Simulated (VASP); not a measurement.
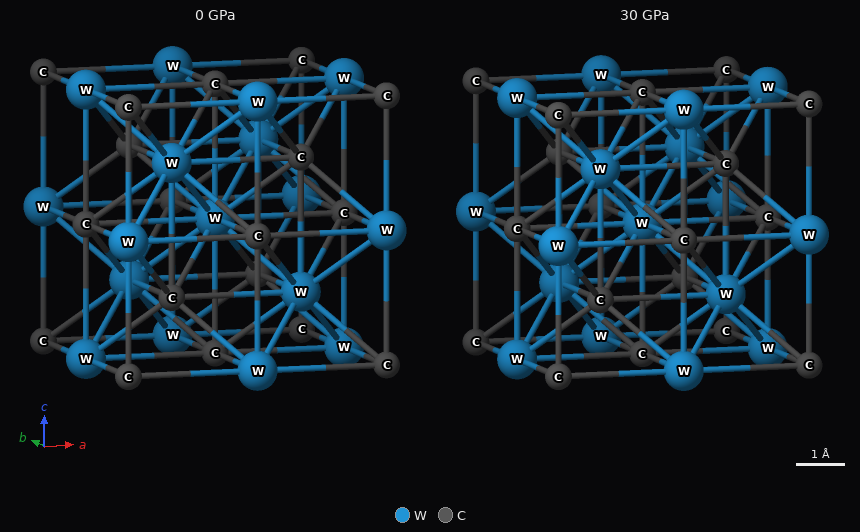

A crystal of WC (a generated structure, set up in Fd-3m), relaxed (cell and atoms) at several target pressures. The picture shows the first and the last member. The picture is a ball-and-stick view of the conventional cell (4 times the calculation's cell), seen slightly off an axis. Lengths and directions refer to the drawn axes.

Computed with VASP 6.6.1: LDA, VASP PAW LDA potentials, recommended. (plane-wave cutoff 600 eV; k-point mesh 6 × 6 × 6; occupations fermi-dirac; smearing width 0.05 eV; no spin polarisation)

```json
{"pressure (GPa)": "0", "volume (Å³/atom)": "11.533", "a (Å)": "5.693"}
{"pressure (GPa)": "2", "volume (Å³/atom)": "11.452", "a (Å)": "5.680"}
{"pressure (GPa)": "5", "volume (Å³/atom)": "11.338", "a (Å)": "5.661"}
{"pressure (GPa)": "10", "volume (Å³/atom)": "11.161", "a (Å)": "5.631"}
{"pressure (GPa)": "20", "volume (Å³/atom)": "?", "a (Å)": "?"}
{"pressure (GPa)": "30", "volume (Å³/atom)": "10.547", "a (Å)": "5.526"}
```

> One row is withheld. What does the calculation give there?

Murnaghan's form V = V₀(1 + B′P/B₀)^(−1/B′), with V₀ = 11.533 Å³ from the row at zero pressure, fits the other rows with B₀ = 287 GPa and B′ = 3.43 (largest miss 0.002 Å³). At 20 GPa it gives 11.533 × (1 + 3.43 × 20/287)^(−1/3.43) = 10.834 Å³ per atom. The calculation gives 10.829 Å³/atom (a = 5.575 Å). The estimate is 0.005 Å³/atom too high. From the first member to the last: C–W 2.847 → 2.763 Å, W–W 2.465 → 2.393 Å, C–W 2.465 → 2.393 Å.

The whole series:

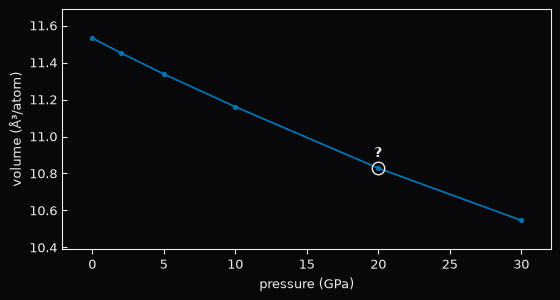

Run times: 6 timed runs behind this (LDA cell relaxation; inputs of 4 atoms) took 54 to 75 s of wall time each (median 63 s), on one MPI rank of Intel Xeon Platinum 8488C (Sapphire Rapids). Launch command: `mpirun -np 1 vasp_std > vasp.out`. The hosts were shared with other jobs, which can slow a run.
